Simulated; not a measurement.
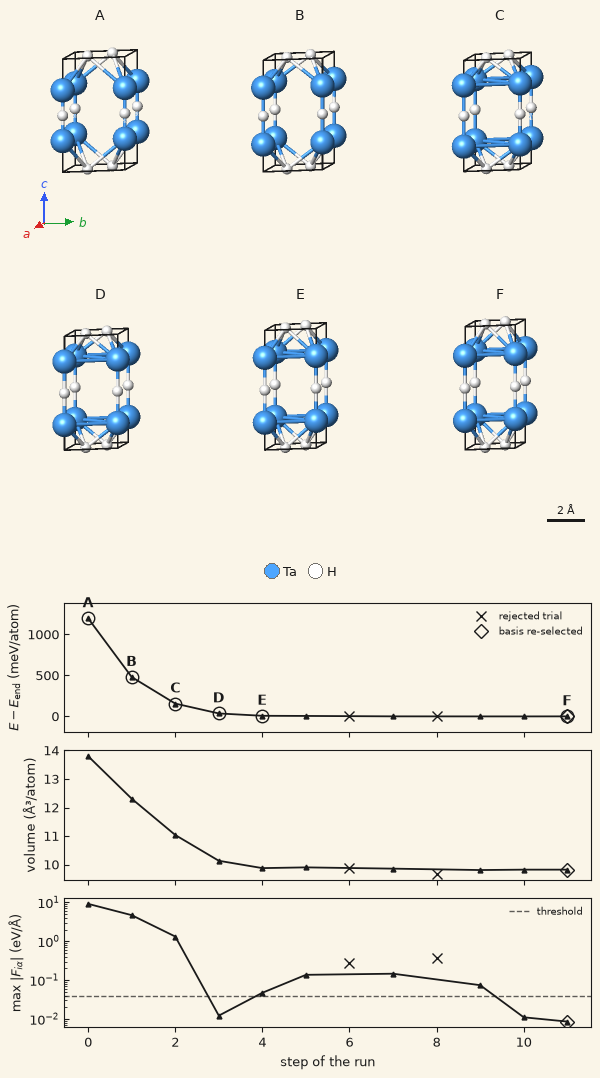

Frames of a relaxation of crystalline Ta2H3 (a generated structure, set up in P6/mmm) (coarse preliminary run), marked on the history of the run. The picture is a ball-and-stick view of the cell of the calculation, seen slightly off an axis.

The calculation used an electronic-structure code, DFT PBE, scalar-relativistic, plane waves, PAW.

The input:
```yaml
crystal:
  lattice:
    - [3.58560313, 0.0, 0.0]
    - [-1.79280157, 3.1052234, 0.0]
    - [0.0, 0.0, 6.19717331]
  atoms:
    - { symbol: Ta, position: [0.0, 0.0, 0.27562868] }
    - { symbol: Ta, position: [0.0, 0.0, 0.72437132] }
    - { symbol: H, position: [0.0, 0.0, 0.5] }
    - { symbol: H, position: [0.33333333, 0.66666667, 0.0] }
    - { symbol: H, position: [0.66666667, 0.33333333, 0.0] }
basis:
  ecutwfc: 420
kpoints:
  mp_grid: { grid: [6, 6, 4] }
hamiltonian:
  xc: pbe
scf:
  occupations: { method: gaussian, width: 0.1 }
  lower_state_search: "off"
output:
  forces: true
  stress: true
  eigenvalues: true
relax:
  adjacent_minimum: "off"
  f_tol: 0.04
  max_steps: 70
  cell: { stress_tol: 0.4 }
```

Launched with:
```bash
dft run input.yaml --threads 1 --pin off --max-ram 2560MiB --backend cpu --events-out ev --progress --plain --runs-dir out
```

Describe the path.

Answer. The energy falls by 1197 meV per atom in 8 accepted moves (11 points after the start). Largest force component: 9.2 eV/Å at the start, 0.0086 eV/Å at the end. Pressure: −6.99 GPa at the start and −0.13 GPa at the end. The line search rejected the trial steps at points 6, 8 of the run, counted from 0. The SCF was repeated once at an unchanged geometry on a basis and grid sized afresh for the cell, which shifted the energy by 0.6 meV per atom at most. The largest moves relative to the cell, 0.27 Å, are those of Ta1 and Ta2. Ta1 goes along −c. H stays in place. The drawn cell changes as follows: a = b 3.586 → 2.899 Å (−19.1 %), c 6.197 → 6.748 Å (+8.9 %); the volume changes by −28.8 %. Near-neighbour distances that change, for instance: Ta1–Ta2 2.781 → 3.564 Å, Ta1–Ta1 3.586 → 2.899 Å, Ta1–H3 1.390 → 1.782 Å, Ta1–H4 2.684 → 2.310 Å. The space group stays P6/mmm (No. 191). Cost: 23 s on 1 thread of Arm Neoverse V1, with other jobs on the host, peak memory 0.33 GiB. Energy changes below include the shifts from bases selected anew. From step 0 to 1: Ta atoms move most (0.19 Å), volume −10.8 %, energy −717 meV per atom. From step 1 to 2: Ta atoms move most (0.12 Å), volume −10.3 %, energy −324 meV per atom. From step 2 to 3: Ta atoms move most (0.02 Å), volume −8.2 %, energy −120 meV per atom. From step 3 to 4: Ta atoms move most (0.05 Å), volume −2.5 %, energy −28.7 meV per atom. From step 4 to 11: Ta atoms move most (0.05 Å), volume −0.5 %, energy −7.0 meV per atom.

```json
{"step": "0", "E − E(0), meV/atom": "0.00", "largest force component, eV/Å": "9.1979", "pressure, GPa": "-6.99", "volume, Å³/atom": "13.800", "note": ""}
{"step": "1", "E − E(0), meV/atom": "-717.00", "largest force component, eV/Å": "4.7063", "pressure, GPa": "-13.32", "volume, Å³/atom": "12.310", "note": ""}
{"step": "2", "E − E(0), meV/atom": "-1041.26", "largest force component, eV/Å": "1.3262", "pressure, GPa": "-7.29", "volume, Å³/atom": "11.038", "note": ""}
{"step": "3", "E − E(0), meV/atom": "-1161.71", "largest force component, eV/Å": "0.0122", "pressure, GPa": "1.41", "volume, Å³/atom": "10.135", "note": ""}
{"step": "4", "E − E(0), meV/atom": "-1190.39", "largest force component, eV/Å": "0.0473", "pressure, GPa": "0.98", "volume, Å³/atom": "9.877", "note": ""}
{"step": "5", "E − E(0), meV/atom": "-1192.19", "largest force component, eV/Å": "0.1371", "pressure, GPa": "0.14", "volume, Å³/atom": "9.903", "note": ""}
{"step": "6", "E − E(0), meV/atom": "-1191.10", "largest force component, eV/Å": "0.2815", "pressure, GPa": "-0.74", "volume, Å³/atom": "9.896", "note": "rejected"}
{"step": "7", "E − E(0), meV/atom": "-1197.24", "largest force component, eV/Å": "0.1465", "pressure, GPa": "-0.32", "volume, Å³/atom": "9.859", "note": ""}
{"step": "8", "E − E(0), meV/atom": "-1188.52", "largest force component, eV/Å": "0.3637", "pressure, GPa": "2.49", "volume, Å³/atom": "9.674", "note": "rejected"}
{"step": "9", "E − E(0), meV/atom": "-1197.86", "largest force component, eV/Å": "0.0743", "pressure, GPa": "0.10", "volume, Å³/atom": "9.810", "note": ""}
{"step": "10", "E − E(0), meV/atom": "-1197.97", "largest force component, eV/Å": "0.0111", "pressure, GPa": "-0.04", "volume, Å³/atom": "9.824", "note": ""}
{"step": "11", "E − E(0), meV/atom": "-1197.37", "largest force component, eV/Å": "0.0086", "pressure, GPa": "-0.13", "volume, Å³/atom": "9.824", "note": "same geometry, new basis"}
```
